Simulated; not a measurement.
**Dielectric response of GaN (110) films**

How well do thin zincblende GaN (110) films screen a perpendicular field?

Program: an electronic-structure code. Level of theory: plane-wave DFT, PBE, built-in PAW, in the first sound run; inputs show where later runs differ. Results are calculated unless marked as measured.

### 1. Set-up

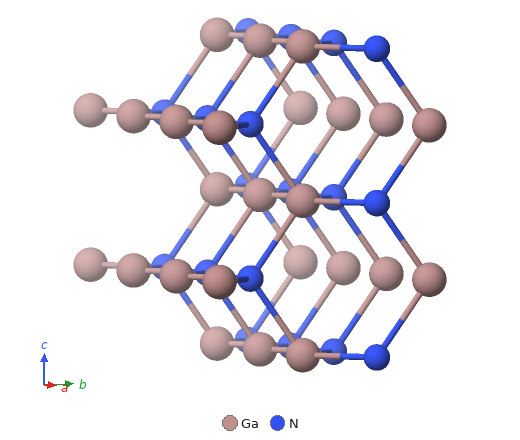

The starting structure, seen from the side, with the c axis up (gallium pink, nitrogen blue). 3×1×1 cells are drawn. Some periodic images of atoms are drawn too.

The cell holds 10 atoms: 5 Ga and 5 N. Cell: a = 3.182 Å, b = 4.500 Å, c = 24.364 Å, α = 90.0°, β = 90.0°, γ = 90.0°. It derives from GaN (zincblende GaN). Vacuum lies along c.

Coordinates:

```cif
data_structure
_symmetry_space_group_name_H-M 'P 1'
_symmetry_Int_Tables_number 1
_cell_length_a 3.1820
_cell_length_b 4.5000
_cell_length_c 24.3640
_cell_angle_alpha 90.000
_cell_angle_beta 90.000
_cell_angle_gamma 90.000
_cell_volume 348.87
loop_
_atom_site_label
_atom_site_type_symbol
_atom_site_fract_x
_atom_site_fract_y
_atom_site_fract_z
_atom_site_occupancy
Ga1 Ga 0.50000 0.50000 0.36940 1
N2 N 0.00000 0.75000 0.36940 1
Ga3 Ga 0.00000 0.00000 0.43470 1
N4 N 0.50000 0.25000 0.43470 1
Ga5 Ga 0.50000 0.50000 0.50000 1
N6 N 0.00000 0.75000 0.50000 1
Ga7 Ga 0.00000 0.00000 0.56530 1
N8 N 0.50000 0.25000 0.56530 1
Ga9 Ga 0.50000 0.50000 0.63060 1
N10 N 0.00000 0.75000 0.63060 1
```

### 2. Relaxation, 10 atoms, units 5

The structure is relaxed first, because levels and dipoles at a surface follow the positions of the outer atoms.

input.yaml

```yaml
crystal:
  lattice:
    - [3.18198052, 0.0, 0.0]
    - [0.0, 4.5, 0.0]
    - [0.0, 0.0, 24.3639610307]
  atoms:
    - { symbol: Ga, position: [0.5, 0.5, 0.3693980625] }
    - { symbol: "N", position: [0.0, 0.75, 0.3693980625] }
    - { symbol: Ga, position: [0.0, 0.0, 0.4346990313] }
    - { symbol: "N", position: [0.5, 0.25, 0.4346990313] }
    - { symbol: Ga, position: [0.5, 0.5, 0.5] }
    - { symbol: "N", position: [0.0, 0.75, 0.5] }
    - { symbol: Ga, position: [0.0, 0.0, 0.5653009687] }
    - { symbol: "N", position: [0.5, 0.25, 0.5653009687] }
    - { symbol: Ga, position: [0.5, 0.5, 0.6306019375] }
    - { symbol: "N", position: [0.0, 0.75, 0.6306019375] }
kpoints:
  mp_grid: { grid: [8, 6, 1] }
hamiltonian:
  xc: pbe
scf:
  occupations: { method: fixed }
  convergence: { dr2_threshold: 1.0e-09 }
efield:
  axis: 3
  dipole_correction: true
  ramp_position: 0.97
  ramp_width: 0.06
relax:
  f_tol: 0.003
  max_steps: 100
output:
  write_potential: true
  write_density: true
  volumetric_format: npy
```

Command:

```sh
> dft run input.yaml --threads 8 --pin off --max-ram 12288MiB --backend cpu --events-out ev --progress --plain --runs-dir out
```

Numbers of over 12 decimals in the logs are rounded to 6 here.

The program printed:

```text
Engine: dft, aarch64-unknown-linux-gnu
Pseudopotentials: kind: paw
Pseudopotential: Ga, paw, valence charge 13, recommended cutoff 420 eV (normal), Ga.paw
Pseudopotential: N, paw, valence charge 5, recommended cutoff 420 eV (normal), N.paw
Functional definition: PBE
  parameter kappa = 0.804
  parameter beta = 0.066725
  exchange = pbe_x(kappa = kappa, mu = beta*pi^2/3)
  correlation = pbe_c(beta = beta)
Crystal: 10 atoms, lattice volume = 348.865 Å³
Basis set: ecut = 420 eV, 6813 PW (Γ), exchange–correlation on 48×64×360 points (8 copies of the dense FFT grid, shifted against one another)
Bands: 55, of which v1, the nominal top of the filled ones, is band 45 counted from 1 (44 counted from 0)
Symmetry: 2 space group operations
k-points: 20 of 48 (time reversal used)
Non-local potential: Ga, projectors of the file, l = 0: 2, l = 1: 2, l = 2: 3, l = 3: 1
Non-local potential: N, projectors of the file, l = 0: 2, l = 1: 2, l = 2: 1
PAW form: soft (Blöchl's): semilocal exchange-correlation on the pseudo side does not see the compensation charge
PAW one-centre angular grid: Ga, 590 points (default); XC on 64 Gauss nodes
PAW one-centre angular grid: N, 110 points (default); XC on 64 Gauss nodes
Initial density: superposition of atomic densities (neutral atoms: chi_scale 0, normalization atom), corrected by the library's trained network
Initial wavefunctions: pseudopotential atomic-orbital guess
Functional: x = pbe(κ = 0.804, μ = 0.219515), c = pbe(β = 0.066725)
SCF iter   1: F=—  HF=-20835.558796 eV  |F-HF|=—  |Δ(HF+E_count)|=         —  Δρ=2.26e-3  dr2=2.63e-2  ethr=1.77e-3  p=0.000 e·Å  D=2.19e-14 V/Å  ΔV_dip=-0.00 eV  dr2_dipole=1.46e-9  V_vac-E_F(+/−)=5.05/5.05 eV  ⟨swp⟩=5.0  Hψ=3989  notcnv=0  defer=160
efield: sawtooth ramp at fractional position 0.9700 (set: `efield.ramp_position`, or a place that a band, a saddle search or an elastic batch's reference lends), width 0.0600; the density the first Hamiltonian is built on has a dipole p = 0.000 e·Å; the dipole correction subtracts the counter field D = 2.19e-14 V/Å, which shifts the + side's vacuum level by -0.00 eV against the − side's; the planar-averaged density in the ramp window peaks in size at 9.4e-6 e/Å³
preconditioner: auto → Resta (q_TF=auto, 2.177 Å⁻¹)  ε∞=2.5  [insulator: Δε(μ)=0.537 eV  Ē_g=15.194 eV  n_scr=56 (ndim 8)  ℏωp=18.9 eV  f_vac=0.614  ε∞_Penn≈2.5  vacuum switching on, ρ_ref=1.7e-2 e/Å³]
SCF iter   2: F=—  HF=-20835.558869 eV  |F-HF|=—  |Δ(HF+E_count)|=   7.38e-5  Δρ=1.62e-3  dr2=7.61e-3  ethr=2.92e-5  p=-0.000 e·Å  D=-7.93e-6 V/Å  ΔV_dip=0.00 eV  dr2_dipole=2.34e-9  V_vac-E_F(+/−)=5.02/5.02 eV  ⟨swp⟩=3.0  Hψ=1658  notcnv=0  defer=160  κ⁻¹=1.0e0(r=1)
density mixer auto → broyden: gapped, with many states about μ (density of states about μ 0.42 of a free-electron gas's, 56 screened modes)
SCF iter   3: F=—  HF=-20835.558185 eV  |F-HF|=—  |Δ(HF+E_count)|=   6.84e-4  Δρ=6.40e-4  dr2=1.37e-3  ethr=8.45e-6  p=-0.000 e·Å  D=-1.98e-7 V/Å  ΔV_dip=0.00 eV  dr2_dipole=7.53e-11  V_vac-E_F(+/−)=5.04/5.04 eV  ⟨swp⟩=2.0  Hψ=1357  notcnv=0  defer=160  κ⁻¹=3.7e-2(r=2)
SCF iter   4: F=—  HF=-20835.558450 eV  |F-HF|=—  |Δ(HF+E_count)|=   2.65e-4  Δρ=1.41e-4  dr2=5.84e-5  ethr=1.52e-6  p=0.000 e·Å  D=4.07e-6 V/Å  ΔV_dip=-0.00 eV  dr2_dipole=5.80e-10  V_vac-E_F(+/−)=5.04/5.04 eV  ⟨swp⟩=2.7  Hψ=1828  notcnv=0  defer=160  κ⁻¹=3.9e-3(r=3)
SCF iter   5: F=—  HF=-20835.558500 eV  |F-HF|=—  |Δ(HF+E_count)|=   5.03e-5  Δρ=6.49e-5  dr2=1.10e-5  ethr=6.48e-8  p=-0.000 e·Å  D=-1.90e-6 V/Å  ΔV_dip=0.00 eV  dr2_dipole=3.21e-10  V_vac-E_F(+/−)=5.04/5.04 eV  ⟨swp⟩=2.0  Hψ=1490  notcnv=0  defer=159  κ⁻¹=2.5e-4(r=4)
SCF iter   6: F=—  HF=-20835.558510 eV  |F-HF|=—  |Δ(HF+E_count)|=   9.97e-6  Δρ=1.64e-5  dr2=6.87e-7  ethr=1.22e-8  p=0.000 e·Å  D=4.09e-6 V/Å  ΔV_dip=-0.00 eV  dr2_dipole=1.07e-9  V_vac-E_F(+/−)=5.04/5.04 eV  ⟨swp⟩=2.9  Hψ=1953  notcnv=0  defer=145  κ⁻¹=4.2e-5(r=5)
SCF iter   7: F=—  HF=-20835.558651 eV  |F-HF|=—  |Δ(HF+E_count)|=   1.40e-4  Δρ=8.01e-6  dr2=1.29e-7  ethr=7.63e-10  p=-0.000 e·Å  D=-2.11e-6 V/Å  ΔV_dip=0.00 eV  dr2_dipole=3.82e-10  V_vac-E_F(+/−)=5.04/5.04 eV  ⟨swp⟩=2.0  Hψ=1880  notcnv=0  defer=131  κ⁻¹=3.7e-6(r=6)
SCF iter   8: F=—  HF=-20835.558651 eV  |F-HF|=—  |Δ(HF+E_count)|=   3.62e-7  Δρ=2.49e-6  dr2=1.65e-8  ethr=1.44e-10  p=0.000 e·Å  D=3.24e-6 V/Å  ΔV_dip=-0.00 eV  dr2_dipole=7.71e-10  V_vac-E_F(+/−)=5.04/5.04 eV  ⟨swp⟩=2.1  Hψ=1585  notcnv=0  defer=131  κ⁻¹=8.8e-7(r=7)
SCF iter   9: F=—  HF=-20835.558651 eV  |F-HF|=—  |Δ(HF+E_count)|=   2.92e-8  Δρ=1.15e-6  dr2=3.81e-9  ethr=1.84e-11  p=-0.000 e·Å  D=-1.85e-6 V/Å  ΔV_dip=0.00 eV  dr2_dipole=2.75e-10  V_vac-E_F(+/−)=5.04/5.04 eV  ⟨swp⟩=2.4  Hψ=1951  notcnv=0  defer=131  κ⁻¹=1.9e-7(r=8)
SCF iter  10: F=-20835.558651 eV  HF=-20835.558651 eV  |F-HF|=6.80e-10  |Δ(HF+E_count)|=   2.89e-9  Δρ=4.86e-7  dr2=5.15e-10  ethr=1.11e-12  p=0.000 e·Å  D=4.14e-7 V/Å  ΔV_dip=-0.00 eV  dr2_dipole=1.42e-11  V_vac-E_F(+/−)=5.04/5.04 eV  ⟨swp⟩=8.5  Hψ=6713  notcnv=0
SCF 1 converged in 10 iterations: F = -20835.558651 eV  dr2 = 5.15e-10
  greatest PAW one-centre occupation: 0.996 electrons in one spin orbital (limit 2), on the Ga atom at site 8 (counted from 0), in its partial waves of l = 2
relax step   1: F+E_penalty+E_count = -20835.55865091 eV  Δ(F+E_penalty+E_count) = +0.000e0 eV  max|allowed force component| = 2.361e0 eV/Å  Δτ_max = 0.0000 Å  (10 SCF iters, accepted)
Initial density: handed on by an earlier stage of this run
Initial wavefunctions: those handed on with the density
iter 1 solved again at ethr=3.64e-4 eV; its pass at ethr=3.10e-3 eV (dr2=3.28e-1 eV) is discarded
SCF iter   1: F=—  HF=-20836.317669 eV  |F-HF|=—  |Δ(HF+E_count)|=         —  Δρ=1.30e-2  dr2=3.27e-1  ethr=3.64e-4  p=0.000 e·Å  D=4.14e-7 V/Å  ΔV_dip=-0.00 eV  dr2_dipole=3.12e-11  V_vac-E_F(+/−)=5.35/5.35 eV  ⟨swp⟩=1.2  Hψ=4460  notcnv=0  defer=160
efield: sawtooth ramp at fractional position 0.9700 (set: `efield.ramp_position`, or a place that a band, a saddle search or an elastic batch's reference lends), width 0.0600; the density the first Hamiltonian is built on has a dipole p = 0.000 e·Å; the dipole correction subtracts the counter field D = 4.14e-7 V/Å, which shifts the + side's vacuum level by -0.00 eV against the − side's; the planar-averaged density in the ramp window peaks in size at 2.4e-6 e/Å³
preconditioner: auto → Resta (q_TF=auto, 2.177 Å⁻¹)  ε∞=2.5  [insulator: Δε(μ)=1.329 eV  Ē_g=15.417 eV  n_scr=56 (ndim 8)  ℏωp=18.9 eV  f_vac=0.624  ε∞_Penn≈2.5  vacuum switching on, ρ_ref=1.7e-2 e/Å³]
[...]
SCF 3 converged in 10 iterations: F = -20836.354984 eV  dr2 = 4.44e-10
relax step   3: F+E_penalty+E_count = -20836.35498445 eV  Δ(F+E_penalty+E_count) = -1.214e-1 eV  max|allowed force component| = 4.199e-1 eV/Å  Δτ_max = 0.0493 Å  (10 SCF iters, accepted)
[...]
relax step   4: F+E_penalty+E_count = -20836.37785566 eV  Δ(F+E_penalty+E_count) = -2.287e-2 eV  max|allowed force component| = 6.995e-2 eV/Å  Δτ_max = 0.0323 Å  (10 SCF iters, accepted)
[...]
relax step   5: F+E_penalty+E_count = -20836.37864563 eV  Δ(F+E_penalty+E_count) = -7.900e-4 eV  max|allowed force component| = 1.768e-2 eV/Å  Δτ_max = 0.0107 Å  (9 SCF iters, accepted)
SCF iter   1: F=—  HF=-20836.378553 eV  |F-HF|=—  |Δ(HF+E_count)|=         —  Δρ=9.24e-5  dr2=4.76e-5  ethr=4.19e-7  p=0.000 e·Å  D=1.97e-7 V/Å  ΔV_dip=-0.00 eV  dr2_dipole=9.40e-13  V_vac-E_F(+/−)=5.77/5.77 eV  ⟨swp⟩=2.0  Hψ=2360  notcnv=0  defer=160
efield: sawtooth ramp at fractional position 0.9700 (set: `efield.ramp_position`, or a place that a band, a saddle search or an elastic batch's reference lends), width 0.0600; the density the first Hamiltonian is built on has a dipole p = 0.000 e·Å; the dipole correction subtracts the counter field D = 1.97e-7 V/Å, which shifts the + side's vacuum level by -0.00 eV against the − side's; the planar-averaged density in the ramp window peaks in size at 3.8e-7 e/Å³
preconditioner: auto → Resta (q_TF=auto, 2.177 Å⁻¹)  ε∞=2.5  [insulator: Δε(μ)=1.499 eV  Ē_g=15.536 eV  n_scr=56 (ndim 8)  ℏωp=18.9 eV  f_vac=0.625  ε∞_Penn≈2.5  vacuum switching on, ρ_ref=1.8e-2 e/Å³]
SCF iter   2: F=—  HF=-20836.378543 eV  |F-HF|=—  |Δ(HF+E_count)|=   9.36e-6  Δρ=4.53e-5  dr2=3.29e-6  ethr=5.29e-8  p=-0.000 e·Å  D=-1.55e-8 V/Å  ΔV_dip=0.00 eV  dr2_dipole=6.20e-14  V_vac-E_F(+/−)=5.78/5.78 eV  ⟨swp⟩=2.0  Hψ=1495  notcnv=0  defer=91  κ⁻¹=1.0e0(r=1)
density mixer auto → broyden: gapped, where msr1 would fit the directions that read negative (density of states about μ 0.10 of a free-electron gas's, 56 screened modes)
SCF iter   3: F=—  HF=-20836.378685 eV  |F-HF|=—  |Δ(HF+E_count)|=   1.42e-4  Δρ=1.98e-5  dr2=7.68e-7  ethr=3.65e-9  p=0.000 e·Å  D=4.08e-8 V/Å  ΔV_dip=-0.00 eV  dr2_dipole=2.07e-13  V_vac-E_F(+/−)=5.78/5.78 eV  ⟨swp⟩=2.1  Hψ=1931  notcnv=0  defer=91  κ⁻¹=5.7e-2(r=2)
SCF iter   4: F=—  HF=-20836.378685 eV  |F-HF|=—  |Δ(HF+E_count)|=   5.45e-8  Δρ=8.14e-6  dr2=1.38e-7  ethr=8.53e-10  p=-0.000 e·Å  D=-5.92e-8 V/Å  ΔV_dip=0.00 eV  dr2_dipole=7.59e-14  V_vac-E_F(+/−)=5.78/5.78 eV  ⟨swp⟩=2.0  Hψ=1262  notcnv=0  defer=91  κ⁻¹=8.6e-3(r=3)
SCF iter   5: F=—  HF=-20836.378685 eV  |F-HF|=—  |Δ(HF+E_count)|=   3.72e-8  Δρ=2.06e-6  dr2=1.29e-8  ethr=1.53e-10  p=-0.000 e·Å  D=-1.09e-8 V/Å  ΔV_dip=0.00 eV  dr2_dipole=1.88e-14  V_vac-E_F(+/−)=5.78/5.78 eV  ⟨swp⟩=2.0  Hψ=1874  notcnv=0  defer=91  κ⁻¹=9.0e-4(r=4)
SCF iter   6: F=—  HF=-20836.378685 eV  |F-HF|=—  |Δ(HF+E_count)|=   5.50e-9  Δρ=1.05e-6  dr2=3.46e-9  ethr=1.43e-11  p=-0.000 e·Å  D=-3.55e-8 V/Å  ΔV_dip=0.00 eV  dr2_dipole=7.43e-13  V_vac-E_F(+/−)=5.78/5.78 eV  ⟨swp⟩=2.3  Hψ=1968  notcnv=0  defer=91  κ⁻¹=1.2e-4(r=5)
SCF iter   7: F=-20836.378685 eV  HF=-20836.378685 eV  |F-HF|=1.16e-10  |Δ(HF+E_count)|=   1.80e-9  Δρ=3.57e-7  dr2=3.32e-10  ethr=1.11e-12  p=-0.000 e·Å  D=-2.87e-7 V/Å  ΔV_dip=0.00 eV  dr2_dipole=8.07e-13  V_vac-E_F(+/−)=5.78/5.78 eV  ⟨swp⟩=8.1  Hψ=6818  notcnv=0
SCF 6 converged in 7 iterations: F = -20836.378685 eV  dr2 = 3.32e-10
relax step   6: F+E_penalty+E_count = -20836.37868525 eV  Δ(F+E_penalty+E_count) = -3.962e-5 eV  max|allowed force component| = 2.507e-3 eV/Å  Δτ_max = 0.0011 Å  (7 SCF iters, accepted)
NSCF: frozen V_eff on 20 k-points
the band table was solved once a step of the walk had ended and its energy, with any forces and stress, was formed, with the checks that follow a solve (6408 applications of the Hamiltonian). They found nothing against the state; the energy, forces and stress were not computed again (output.eigenvalues in the input reference)
WARN: The output density's exchange-correlation potential varies sharply where the density is thin. Do not read a vacuum level from v_tot or v_xc, or from such a field of the output density. On a cell that repeats whose density bears no net charge and no dipole along the vacuum's axis use v_es (v_loc + v_h of the components); under efield.dipole_correction with no amplitude use v_es + v_field, which holds any externa [...]
SCF converged after 7 iterations
Stability not checked: this state was not tested for a lower state beside it, because the mixer in use, unlike msr1, does not test its closes by its own steps (another_mixer; see scf.mixing.algorithm and scf.lower_state_search)
Free energy (F): -20836.378685 eV
Harris-Foulkes:  -20836.378685 eV  (|F-HF|=1.16e-10)
Internal energy: -20836.378685 eV  (E = F + TS)
E sigma→0 (E₀):  -20836.378685 eV
Fermi energy:    -0.714300 eV
Dipole field:    D = 0.000001 V/Å  (p = 0.000001 e·Å, saw-weighted, corrected)
Work function:   Φ+ = 5.7802 eV   Φ− = 5.7803 eV
Levels:          The Fermi level and band energies are counted from a zero that moves with the ramp; work functions are not
--- Per-component energies (eV) ---
  E_band       = -959.028790
  E_kinetic    = 1227.219895
  E_local      = -106056.723260  (includes V_loc(G=0)·N_el)
  E_nonlocal   = 2368.654781
  E_hartree    = 52173.341942
  E_xc         = -641.737321
  E_vxc        = -667.097026  (∫ρ·V_xc dr)
  E_paw        = -10596.084154  (= ΣΔE_a)
  E_vpaw       = -2177.769110  (= ΣTr[D̂ρ^β])
  E_aug_tail   = 0.000094  (compensation charges beyond the density's cutoff)
  E_efield     = 0.000000  (sawtooth field / dipole correction)
  E_vefield    = 0.000000  (∫n·V_field dr)
  E_ewald      = 40688.949337
  E_smearing   = -0.000000  (= −TS)
  E_closure    = -0.000000  (closes the sum)
  Σ components = -20836.378685   (vs F -20836.378685, Δ=0.00e0)
--- Forces (eV/Å), atoms counted from 1 ---
  atom   1  Ga     0.00000000     0.00122235    -0.00250488
  atom   2  N      0.00000000     0.00081776     0.00097857
  atom   3  Ga     0.00000000    -0.00020659    -0.00219269
  atom   4  N      0.00000000    -0.00042916     0.00017659
  atom   5  Ga     0.00000000    -0.00153223     0.00000666
  atom   6  N      0.00000000    -0.00128225    -0.00000429
  atom   7  Ga     0.00000000    -0.00020490     0.00219987
  atom   8  N      0.00000000    -0.00042934    -0.00018407
  atom   9  Ga     0.00000000     0.00122357     0.00250642
  atom  10  N      0.00000000     0.00081822    -0.00098312
  max |Σ_I F_I| component: 2.57e-6 eV/Å
--- Band table (eV; the first three rows and the last of 20) ---
  k-point 0: bands = [... 41 lower, -1.0976, -0.8397, -0.8276, -0.8252, 0.7848, 2.0296, 2.9317, 3.7890, ... 6 higher]
  k-point 1: bands = [... 41 lower, -1.1989, -1.1624, -1.0098, -0.7143, 1.4798, 2.1355, 3.0426, 3.7877, ... 6 higher]
  k-point 2: bands = [... 41 lower, -1.4818, -1.4749, -1.0704, -0.7816, 2.3952, 2.5406, 3.3112, 4.0381, ... 6 higher]
  k-point 19: bands = [... 41 lower, -2.2960, -2.0952, -1.2435, -0.7884, 2.2598, 2.8864, 4.6094, 5.1871, ... 6 higher]
--- Relaxed structure (6 steps of the walk, 6 accepted, 0 SCFs on fresh bases) ---
  F+E_penalty+E_count = -20836.37868525 eV   max|allowed force component| = 2.507e-3 eV/Å
  atoms:
    - { symbol: Ga, position: [0.5, 0.537537, 0.375258] }
    - { symbol: N, position: [0.0, 0.742755, 0.365243] }
    - { symbol: Ga, position: [0.0, -0.010384, 0.431817] }
    - { symbol: N, position: [0.5, 0.238204, 0.433102] }
    - { symbol: Ga, position: [0.5, 0.490308, 0.500000] }
    - { symbol: N, position: [0.0, 0.743468, 0.500000] }
    - { symbol: Ga, position: [0.0, -0.010384, 0.568183] }
    - { symbol: N, position: [0.5, 0.238204, 0.566898] }
    - { symbol: Ga, position: [0.5, 0.537537, 0.624742] }
    - { symbol: N, position: [0.0, 0.742755, 0.634757] }
```

It took 51 s on 8 threads of Arm Neoverse N1, shared host; peak memory 1.2 GiB; 6.6 min of CPU time.

Relaxation path:

```tsv
step	energy less that of the first step (eV)	largest force component (eV/Å)
1	0.0000	2.3611
2	-0.6750	1.1449
3	-0.7963	0.4199
4	-0.8192	0.0699
5	-0.8200	0.0177
6	-0.8200	0.0025
```

Forces are held to the 2 operations that the run works with; a distortion that breaks them can't arise in this run.

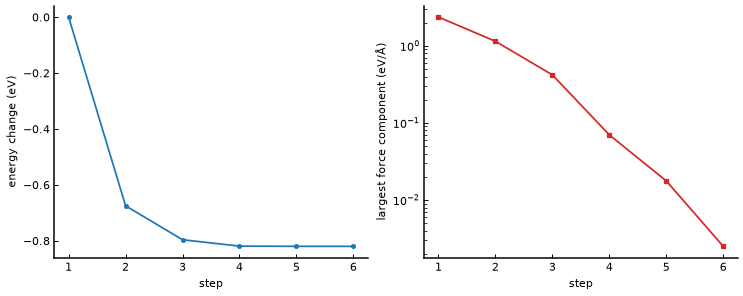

Energy and largest force along the relaxation.

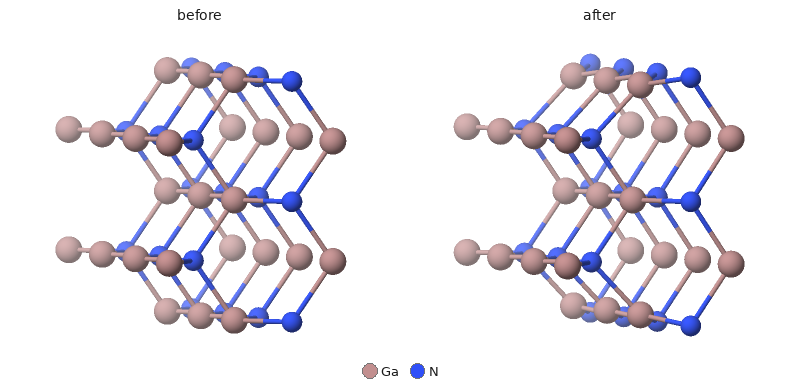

The structure before and after the relaxation, drawn at the same scale.

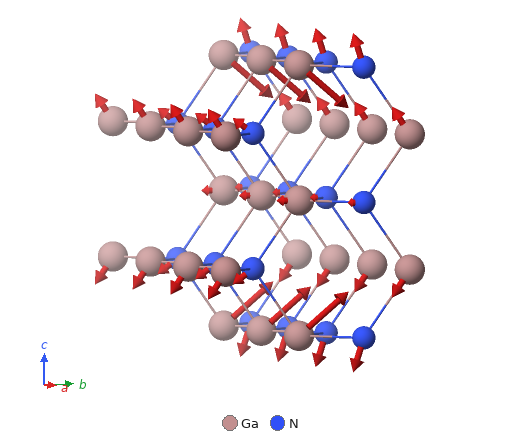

Displacements in the relaxation, exaggerated; the longest in the cell stands for 0.22 Å. 3×1×1 cells are drawn. Some periodic images of atoms are drawn too.

The atoms that moved most (Å):

```tsv
atom	dx	dy	dz	length
Ga9	0.000	0.169	-0.143	0.221
Ga1	0.000	0.169	0.143	0.221
N10	0.000	-0.033	0.101	0.106
N2	0.000	-0.033	-0.101	0.106
Ga3	0.000	-0.047	-0.070	0.084
Ga7	0.000	-0.047	0.070	0.084
N4	0.000	-0.053	-0.039	0.066
N8	0.000	-0.053	0.039	0.066
```

The relaxed structure:

```xyz
10
Lattice="3.1820 0.0000 0.0000 0.0000 4.5000 0.0000 0.0000 0.0000 24.3640" Properties=species:S:1:pos:R:3
Ga    1.5910    2.4189    9.1428
N     0.0000    3.3424    8.8988
Ga    0.0000   -0.0467   10.5208
N     1.5910    1.0719   10.5521
Ga    1.5910    2.2064   12.1820
N     0.0000    3.3456   12.1820
Ga    0.0000   -0.0467   13.8432
N     1.5910    1.0719   13.8119
Ga    1.5910    2.4189   15.2212
N     0.0000    3.3424   15.4652
```

Numbers from this step:

```yaml
gap_on_the_k_mesh: 1.499 eV
dipole_along_the_normal: 1.21e-6 e·Å
ionisation_energy_upper_face: 5.780 eV
electron_affinity_upper_face: 4.281 eV
```

Running mean over 1.591 Å of the planar mean; the ramp of the sawtooth is left out. The electron's electrostatic potential energy less the highest filled level by z:

```tsv
z (Å)	electron's electrostatic potential energy less the highest filled level (eV)
3	5.78
4	5.78
5	5.78
6	5.77
7	5.60
8	2.47
9	-3.57
10	-5.05
11	-4.32
12	-4.22
13	-4.14
14	-5.01
15	-4.53
16	-0.218
17	5.25
18	5.75
19	5.78
20	5.78
21	5.78
```

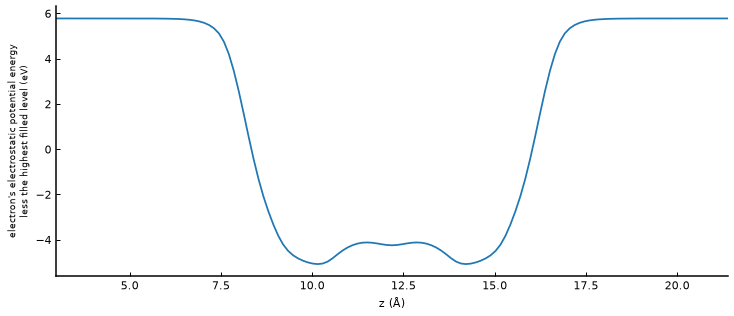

Electron's electrostatic potential energy less the highest filled level, plotted against z.

The relaxation took 6 steps and lowered the energy by 0.82 eV; the largest force on the free atoms ends at 0.0025 eV/Å.

The gap is 1.50 eV, with the valence edge 5.78 eV and the conduction edge 4.28 eV under the upper vacuum level.

(Continued in part 2 of 5.)

[Logs are printed without paths, hosts, clocks, repeated set-up lines and the standing remarks that a program may print on its own settings, such as how far it seeks lower states.]

[Hosts, paths, dates, database ids (printed as entryN), source tags and the programs' standing remarks are cut or masked in the printed files.]

[Maps of the electrostatic potential energy from the program leave out the sawtooth potential of an applied field or a dipole correction, so their vacuum need not be flat; planar profiles and work functions include it.]
